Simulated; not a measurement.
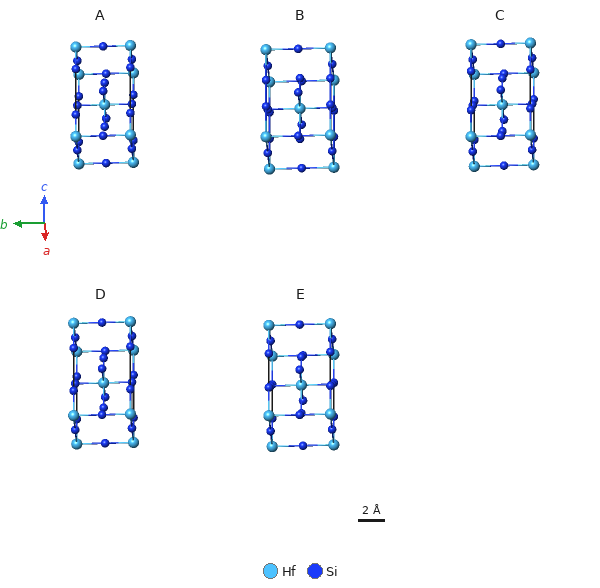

5 geometries from one relaxation of a crystal of HfSi4 (a generated structure, set up in I4/mmm) (coarse preliminary run), in shuffled order. The picture is a ball-and-stick view of the conventional cell (2 times the calculation's cell), seen from a free direction. Lengths and directions refer to the drawn axes.

The calculation used DFT PBE, scalar-relativistic, plane waves, PAW. Settings: plane-wave cutoff 420 eV; k-point mesh 6 × 6 × 6; occupations gaussian; smearing width 0.1 eV; no spin polarisation; cell and atoms relaxed; force threshold 0.04 eV/Å; at most 70 steps.

Question: Put them in the order of the run, from the start to the converged end.

Answer: A, D, C, E, B. They are steps 0, 1, 2, 3, 10, at +9.825 eV per cell of the calculation, +4.557 eV per cell of the calculation, +2.195 eV per cell of the calculation, +0.900 eV per cell of the calculation relative to the last. Over 7 accepted moves (10 points after the start) the energy falls by 9.825 eV per cell of the calculation. Largest force component: 11 eV/Å at the start, 0.016 eV/Å at the end. Pressure: 62.84 GPa at the start and 0.22 GPa at the end. The line search rejected the trial step at point 5 of the run, counted from 0. At 2 points the geometry stayed and the basis and grid were re-selected for the new cell (energy shift of 43.6 meV per cell of the calculation at most each time). The largest moves relative to the cell, 0.82 Å, are those of Si atoms. Hf stays in place. The drawn cell changes as follows: a = b 4.303 → 5.078 Å (+18.0 %), c 8.136 → 7.924 Å (−2.6 %); the volume changes by +35.6 %. Among the contacts that change: Si–Si 4.149 → 2.398 Å, Si–Si 3.044 → 3.916 Å, Si–Si 2.933 → 3.752 Å, Hf–Si 1.993 → 2.763 Å. The space group stays I4/mmm (No. 139).

Time and hardware: the PBE cell relaxation behind this (5 atoms in its input) took 1.8 min of wall time on one thread of Intel Xeon at 2.5 GHz (Skylake/Cascade Lake), with a peak memory of 0.43 GiB. Command: `dft run input.yaml --threads 1 --pin off --max-ram 2560MiB --backend cpu --events-out ev --progress --plain --runs-dir out`. The host was shared, so the time is rough. The program was a development build.
